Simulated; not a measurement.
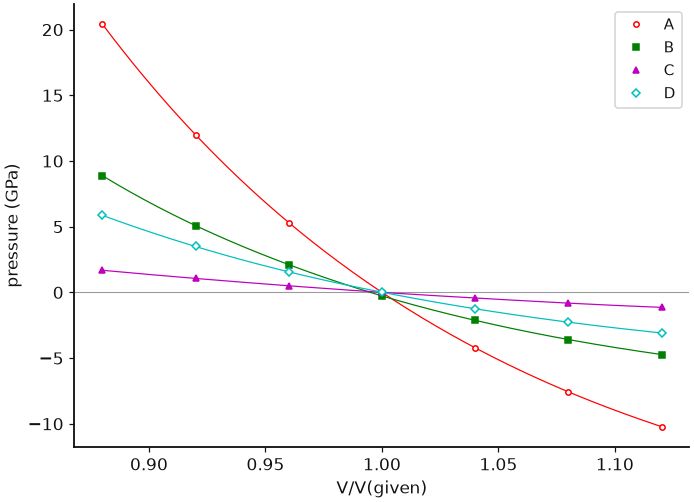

Plotted: pressure against V/V(given), with one curve for each element, for Al, Co, Ge and Lu (all in space group Fd-3m (No. 227)). The labels are replaced by letters.

Method: plane-wave DFT, scalar-relativistic PAW made under PBE with cores redone for the functional, no dispersion; the given relaxed cell is scaled uniformly, energy at zero smearing counts from the unscaled cell, pressure at the given Fermi-Dirac smearing is positive in compression. Level: RPBE, no spin polarisation.

- wave cutoff: 420 eV

Which letter stands for which compound?

A: Co; B: Ge; C: Lu; D: Al.

Keep in mind: held non-magnetic: a magnetic state may lie lower (Co).

Cost: 28 timed runs behind this (RPBE equation of state; inputs of 2 atoms) took 0.59 to 5.9 s of wall time each (median 1.1 s), on 2 to 4 threads (processor not recorded). The program was a development build.
